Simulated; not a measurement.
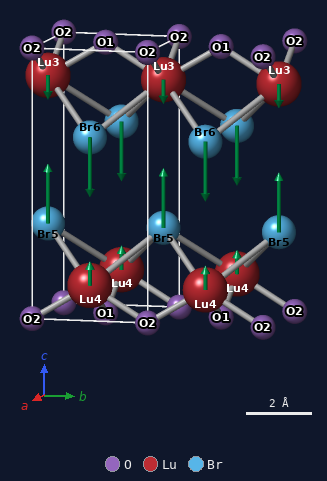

A relaxation of crystalline LuBrO (built on the PbFCl type type). The starting structure is drawn; green arrows show the displacements (the part carried along by the change of the cell is left out), magnified 30 times.

Style: ball-and-stick. Shown: the cell of the calculation, repeated 1 × 2 × 1 with one cell outlined, slightly off an axis.

Level of theory: DFT, r2SCAN+rVV10, plane waves, PAW. (plane-wave cutoff 500 eV; k-point mesh 6 × 6 × 4; occupations fermi dirac; smearing width 0.03 eV; no spin polarisation; cell and atoms relaxed; force threshold 0.01 eV/Å; at most 120 steps)

### What did the optimiser do to the structure, and how much energy did it gain?

The energy falls by 1.5 meV per atom in 4 accepted moves (5 points after the start). Largest force component: 0.096 eV/Å at the start, 0.0019 eV/Å at the end. The pressure goes from 0.66 to 0.01 GPa. At 1 point the geometry stayed and the basis and grid were re-selected for the new cell (energy shift of 0.1 meV per atom at most each time). The largest moves relative to the cell, 0.063 Å, are those of Br5 and Br6. Br6 goes along −c. Largest moves by element: Br 0.063 Å, Lu 0.026 Å. O stays in place. The volume changes by −1.6 %, with a = b 3.727 → 3.743 Å (+0.4 %), c 8.504 → 8.300 Å (−2.4 %). Near-neighbour distances that change, for instance: Lu3–Br6 3.100 → 3.109 Å, Lu3–Lu4 3.443 → 3.451 Å, O1–Lu3 2.168 → 2.174 Å. The space group stays P4/nmm (No. 129). Cost: 98 s on 2 threads of Arm Neoverse V1, with other jobs on the host, peak memory 0.83 GiB.
